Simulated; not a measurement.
PtSe2

Input file:

```
crystal:
  lattice:
    - [0.0, 3.1308957811, 3.1308957811]
    - [3.1308957811, 0.0, 3.1308957811]
    - [3.1308957811, 3.1308957811, 0.0]
  atoms:
    - { symbol: Pt, position: [0.0, 0.0, 0.0] }
    - { symbol: Se, position: [0.25, 0.25, 0.25] }
    - { symbol: Se, position: [0.75, 0.75, 0.75] }
kpoints:
  mp_grid: { grid: [4, 4, 4] }
hamiltonian:
  xc: hse06
scf:
  occupations: { method: fermi_dirac, width: 0.02 }
  n_extra_bands: 4
output:
  forces: true
  stress: true
  eigenvalues: true
  write_density: true
  write_potential: true
  elf: true
  volumetric_format: npy
```

Command:

```sh
dft run input.yaml --threads 4 --pin off --max-ram 3686MiB --backend cpu --events-out ev --progress --plain --runs-dir out
```

Below, planes, directions and counts refer to the conventional cell (a = 6.26 Å, b = 6.26 Å, c = 6.26 Å, α = 90.00°, β = 90.00°, γ = 90.00°).

Space group Fm-3m; started from the fluorite prototype, which need not be the ambient phase; computed pressure about −2 GPa in this cell.

These are results of an electronic-structure code, DFT, HSE06, plane waves, PAW, not measurements.

Core electrons are frozen (PAW), and the valence fields are smoothed inside the atomic spheres.

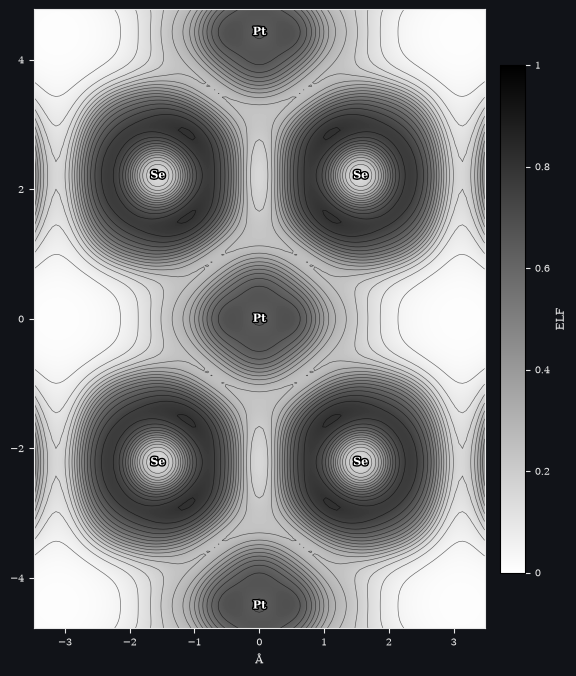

Figure 1. Electron localisation function on the (011) plane of the conventional cell.

> Read the bonding off the picture.

- The plane passes through Pt and Se nuclei.
- Pt–Se (2.71 Å): the ELF is about 0.35 at the midpoint and 0.25 at its lowest between the atoms.
- The features right at Pt lie inside the PAW spheres, where the map follows smoothed inner orbitals and isn't to be read closely.

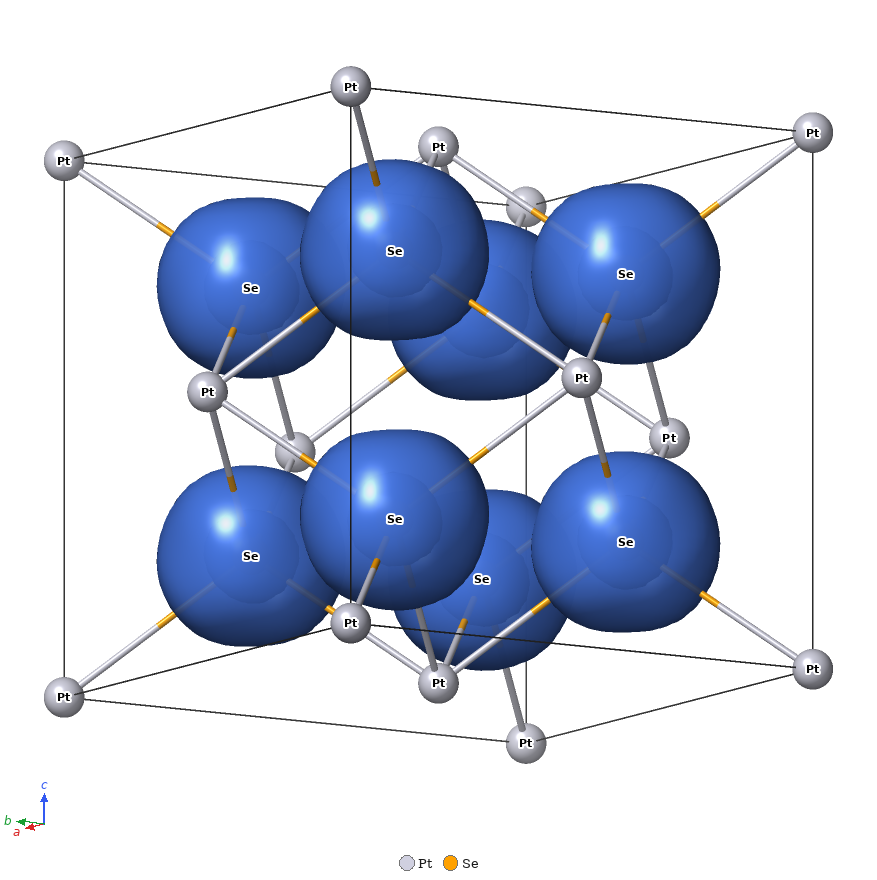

Figure 2. Isosurface of the electron localisation function at 0.65 (blue), seen at an oblique angle. Core shells and regions of very low density are left out. Sticks mark near contacts.

> Identify the bonds, lone pairs and shells in this picture.

The surface consists of eight regions wrapped around Se (the valence shell of each), counted in one cell of 12 atoms. Regions shared between cells count once.

Timing: the HSE06 single point behind this (3 atoms in its input) needed 22 s of wall time on 4 threads (processor not recorded). The program was a development build.
